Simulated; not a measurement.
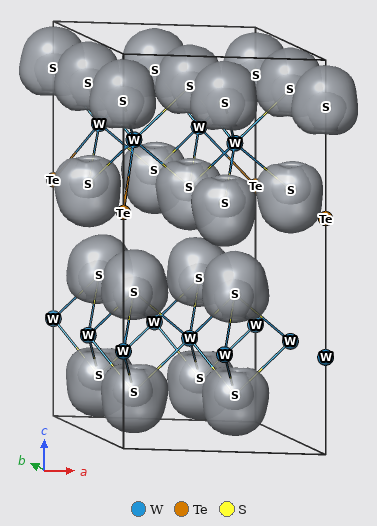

Figure. TeW₈S₁₅. Isosurface of the electron localisation function at 0.75 (grey), seen slightly off an axis. Only the valence region is drawn (cores and ρ < 0.01 e/Å³ removed). Sticks mark near contacts.

Space group P3m1; a generated structure, not necessarily the stable one.

Theory: DFT PBE+D3(BJ), scalar-relativistic, plane waves, PAW.

Input

```
crystal:
  lattice:
    - [6.3419843434, 0.0, 0.0]
    - [-3.1709921717, 5.4923195518, 0.0]
    - [0.0, 0.0, 12.3699758686]
  atoms:
    - { symbol: W, position: [0.1666666667, 0.3333333333, 0.2464079566] }
    - { symbol: W, position: [0.1661540555, 0.8330770277, 0.245684852] }
    - { symbol: W, position: [0.6669229723, 0.3338459445, 0.245684852] }
    - { symbol: W, position: [0.6669229723, 0.8330770277, 0.245684852] }
    - { symbol: W, position: [0.3355640139, 0.1644359861, 0.7572278945] }
    - { symbol: W, position: [0.3355640139, 0.6711280278, 0.7572278945] }
    - { symbol: W, position: [0.8288719722, 0.1644359861, 0.7572278945] }
    - { symbol: W, position: [0.8333333333, 0.6666666667, 0.7565145617] }
    - { symbol: Te, position: [0.1666666667, 0.3333333333, 0.5983372919] }
    - { symbol: S, position: [0.1668522289, 0.8334261145, 0.6298970082] }
    - { symbol: S, position: [0.6665738855, 0.3331477711, 0.6298970082] }
    - { symbol: S, position: [0.6665738855, 0.8334261145, 0.6298970082] }
    - { symbol: S, position: [0.3330432662, 0.1669567338, 0.1190553691] }
    - { symbol: S, position: [0.3330432662, 0.6660865324, 0.1190553691] }
    - { symbol: S, position: [0.8339134676, 0.1669567338, 0.1190553691] }
    - { symbol: S, position: [0.8333333333, 0.6666666667, 0.1188142915] }
    - { symbol: S, position: [0.1666666667, 0.3333333333, 0.8805830847] }
    - { symbol: S, position: [0.1650087862, 0.8325043931, 0.8843160277] }
    - { symbol: S, position: [0.6674956069, 0.3349912138, 0.8843160277] }
    - { symbol: S, position: [0.6674956069, 0.8325043931, 0.8843160277] }
    - { symbol: S, position: [0.3343618352, 0.1656381648, 0.3724953414] }
    - { symbol: S, position: [0.3343618352, 0.6687236703, 0.3724953414] }
    - { symbol: S, position: [0.8312763297, 0.1656381648, 0.3724953414] }
    - { symbol: S, position: [0.8333333333, 0.6666666667, 0.3733133348] }
basis:
  ecutwfc: 420
kpoints:
  mp_grid: { grid: [6, 6, 4] }
  band_path: { path: [[0.0, 0.0, 0.0], [0.333333, 0.333333, 0.0]], npoints: 1 }
hamiltonian:
  xc: pbe
  dispersion: d3bj
scf:
  occupations: { method: gaussian, width: 0.02 }
  n_extra_bands: 15
output:
  forces: true
  stress: true
  eigenvalues: true
  write_density: true
  write_potential: true
  elf: true
  volumetric_format: npy
```

Command:

```sh
dft run input.yaml --threads 8 --pin off --max-ram 22528MiB --backend cpu --events-out ev --progress --plain --runs-dir out
```

Below, planes, directions and counts refer to the conventional cell (a = 6.34 Å, b = 6.34 Å, c = 12.37 Å, α = 90.00°, β = 90.00°, γ = 120.00°).

**Where are the electrons localised?**

The surface consists of 15 regions wrapped around S (the valence shell of each), counted in one cell of 24 atoms. Any copies at cell faces, edges or corners count once. Profiles from the grid: W–S (2.40 Å): the ELF peaks at about 0.85 in the valence shell of S, 0.8 Å from its nucleus, and is about 0.50 at the midpoint. Te–W (2.70 Å): the ELF peaks at about 0.65 in the valence shell of Te, 1.3 Å from its nucleus, and is about 0.60 at the midpoint.

Time and hardware: the run behind this (24 atoms in its input) took 25 s (wall time) on 8 threads of Intel Xeon Platinum 8259CL (Skylake/Cascade Lake), with a peak memory of 2.8 GiB. The host was shared with other jobs. The program was a development build.
